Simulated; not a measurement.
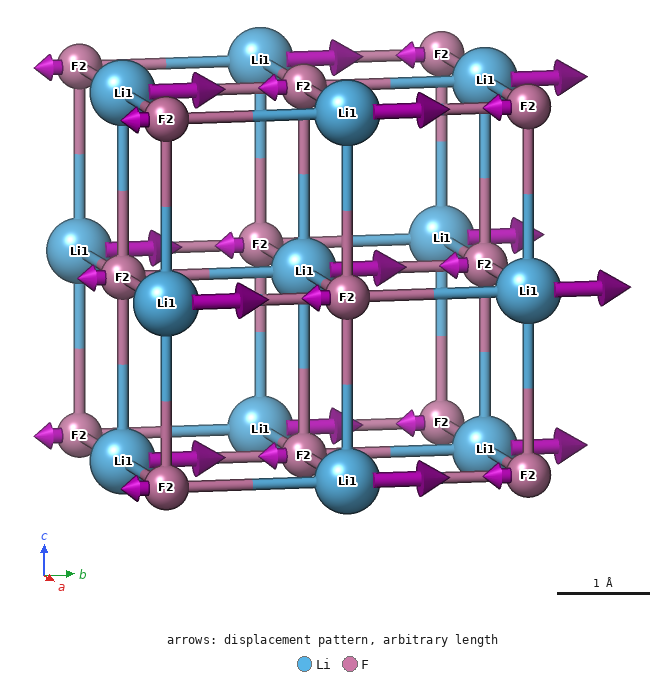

The lowest optical mode of a crystal of LiF (a generated structure), space group Fm-3m (No. 225), at the zone centre. Displacements are drawn as purple arrows; their common scale and sign are arbitrary. A ball-and-stick model of the conventional cell (4 times the calculation's cell), seen slightly off an axis. Lengths and directions refer to the drawn axes.

Computed with an electronic-structure code, DFT PBE, scalar-relativistic, plane waves, PAW. Set-up: plane-wave cutoff 420 eV; k-point mesh 12 × 12 × 12; occupations fixed; no spin polarisation.

Frequencies are those without the non-analytic (LO–TO) term.

Is this crystal at a minimum with respect to the drawn distortion?

Yes: this softest mode has a real frequency, and so have all others here. That speaks for this wave vector alone: the rest of the zone isn't judged here. This is the T₁u mode (triply degenerate; one member of the set is drawn) at 266 cm⁻¹, the only optical level, infrared-active by symmetry. The Li sublattice moves against the F sublattice, along b; it stretches short F–Li bonds (2.03 Å); the kinetic energy is shared as Li 73 %, F 27 %. Its infrared intensity is 15 (D/Å)²/amu for the set. The value is the transverse one; the longitudinal partner lies at 619 cm⁻¹.

Timing: the PBE phonon run behind this took 2.8 min on one thread of Intel Xeon Platinum 8259CL (Skylake/Cascade Lake), with a peak memory of 0.91 GiB. Launch command: `dft run input.yaml --threads 1 --pin off --max-ram 2560MiB --backend cpu --events-out ev --progress --plain --runs-dir out`. The host was shared, and the program was a development build.
